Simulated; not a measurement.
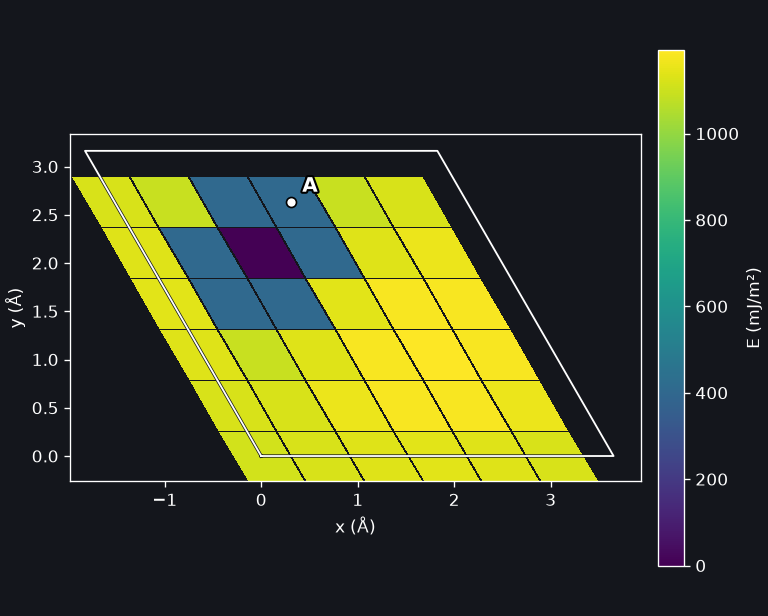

A bilayer of two BeSe sheets of the honeycomb type, the upper one turned by 180 degrees about the normal (4 atoms in the cell). 
- The upper layer of a bilayer is slid over the lower one; relaxed at each slide: the heights of all atoms; the origin of the map has Be3 above Be1.
- Places are given modulo a cell vector. The map is drawn in real space over the plane of the slide.
- Grid: 6 × 6 points; 15 points were computed and 21 follow by symmetry.
- Energies are in mJ/m², from the lowest grid point.
- The relaxed layer distance jumps between some neighbouring points.
- The calculation used DFT PBE+D3(BJ), scalar-relativistic, plane waves, PAW. Settings: cutoff 420 eV, k-mesh 9×9×1, gaussian smearing 0.05 eV, no spin polarisation.

In the figure: one coloured cell a grid point, the outline of one cell of the plane, the point A.

Is A at rest? If not, where is it pushed?

Answer. A, at (3/6, 5/6) of the cell vectors, is not a stationary point. The computed force is 1 eV/Å in the plane, pointing down and left in the picture (components −0.6 and −0.8 eV/Å, for the cell of 11.55 Å², or 1400 mJ/m² for each Å).

The run behind this (4 atoms in its input) took 50 min of wall time on one thread of Arm Neoverse N1. Command: `dft run input.yaml --threads 1 --pin off --max-ram 3072MiB --backend cpu --events-out ev --progress --plain --runs-dir out`. The host was shared, so the time is rough. The program was a development build.
